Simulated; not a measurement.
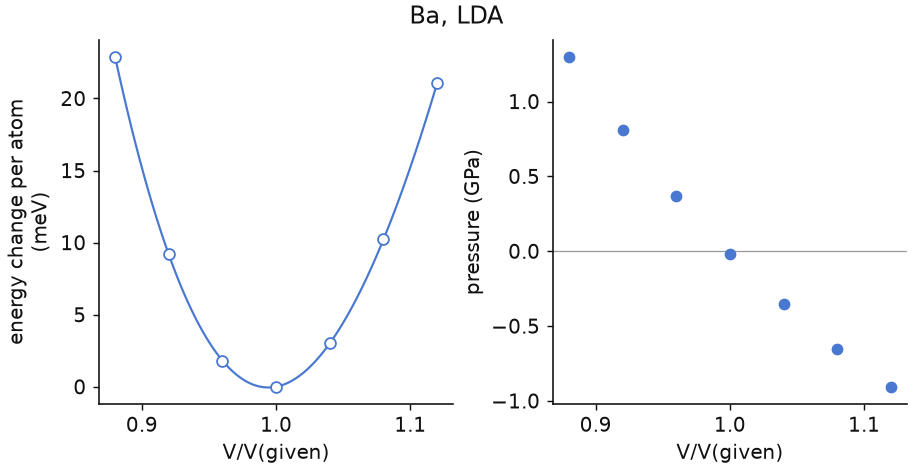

The plot gives the computed energy change per atom and pressure against V/V(given) for Ba, space group P6_3/mmc (No. 194).

Starting cell:
```yaml
crystal:
  lattice:
    - [4.24184, 0.00000, 0.00000]
    - [-2.12092, 3.67354, 0.00000]
    - [0.00000, 0.00000, 13.81127]
  atoms:
    - { symbol: Ba, position: [0.00000, 0.00000, 0.00000] }
    - { symbol: Ba, position: [0.00000, 0.00000, 0.50000] }
    - { symbol: Ba, position: [0.33333, 0.66667, 0.25000] }
    - { symbol: Ba, position: [0.66667, 0.33333, 0.75000] }
```

Method: plane-wave DFT, scalar-relativistic PAW made under PBE with cores redone for the functional, no dispersion; the given relaxed cell is scaled uniformly, energy at zero smearing counts from the unscaled cell, pressure at the given Fermi-Dirac smearing is positive in compression. Level: LDA, no spin polarisation.

wave cutoff 420 eV; smearing width 0.1 eV; k mesh 10×10×3.

V(given) is 53.80 Å³/atom.

Question: How stiff is the solid, and where is its volume at rest?

Answer: A third-order Birch–Murnaghan fit gives V0 = 53.49 Å³/atom, B0 = 9.1 GPa.

Question: Read off the course of the pressure.

Answer: It falls from 1.30 GPa at V/V(given) 0.88 to −0.91 GPa at 1.12, and changes sign near 1.00.

Cost: 6 timed runs behind this (inputs of 4 atoms) took 4 to 5.6 s of wall time each (median 4.9 s), on 2 threads of Arm Neoverse V1. The hosts were shared with other jobs. The program was a development build.
